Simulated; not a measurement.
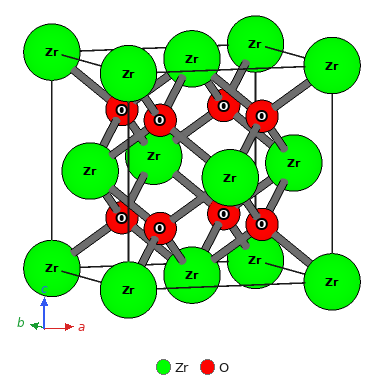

System: ZrO₂, space group Fm-3m (No. 225) (cell built by us, not taken from a database). The picture shows the conventional cell.

Structure:
```
CELL_PARAMETERS angstrom
0.00000 2.55796 2.55796
2.55796 0.00000 2.55796
2.55796 2.55796 0.00000
ATOMIC_POSITIONS crystal
Zr 0.00000 0.00000 0.00000
O 0.25000 0.25000 0.25000
O 0.75000 0.75000 0.75000
```

Method: third-order Birch-Murnaghan fit to density functional energies at scaled volumes of the given relaxed cell, shape and atoms relaxed at each volume (as far as symmetry leaves them free); energies count from the fitted minimum; plane waves with PAW datasets, Γ-centred k mesh. Level: PBE, no spin polarisation.

```csv
setting,value
wave cutoff,420 eV
k mesh,8×8×8
occupations,Gaussian
smearing width,0.02 eV
```

Describe the result: the energy above the minimum and pressure against volume. The volume takes the values 9.819, 10.154, 10.489, 10.823, 11.158, 11.493, 11.828, 12.274 Å³/atom.

A third-order Birch–Murnaghan fit gives V0 = 11.16 Å³/atom, B0 = 236 GPa and B′ = 4.2. The energy above the minimum is 147.7 meV/atom at volume 9.819 Å³/atom and 69.7 meV/atom at 12.274 Å³/atom; the lowest computed point is at volume 11.158 Å³/atom (−0.1 meV/atom). The pressure falls from 39.49 GPa at volume 9.819 Å³/atom to −18.41 GPa at 12.274 Å³/atom, and changes sign near 11.16 Å³/atom.

| volume (Å³/atom) | energy above the minimum (meV/atom) | pressure (GPa) |
| --- | --- | --- |
| 9.819 | 147.7 | 39.49 |
| 10.154 | 78.4 | 27.16 |
| 10.489 | 32.9 | 16.65 |
| 10.823 | 7.8 | 7.67 |
| 11.158 | −0.1 | −0.01 |
| 11.493 | 7.1 | −6.58 |
| 11.828 | 26.7 | −12.18 |
| 12.274 | 69.7 | −18.41 |

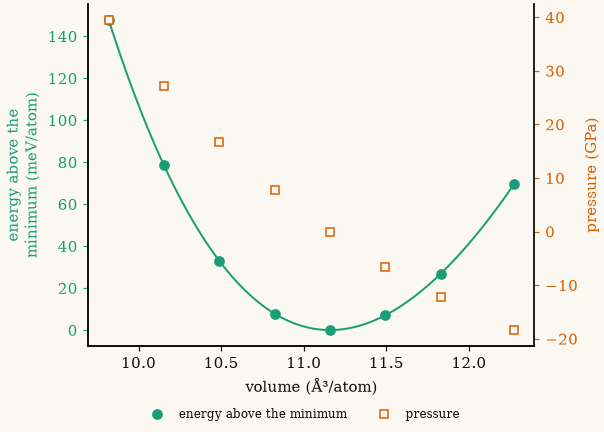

Wall time of the runs with 3 atoms in the input, where recorded: PBE single point (7 runs), 0.79 to 1.3 s each; PBE cell relaxation, 2.4 s. They ran on one thread of Intel Xeon Platinum 8488C (Sapphire Rapids). Launch command: `dft run input.yaml --threads 1 --pin off --max-ram 2560MiB --backend cpu --events-out ev --progress --plain --runs-dir out`. The times give a sense of scale, and aren't a controlled comparison. The hosts were shared, so the times are rough. The program was a development build.
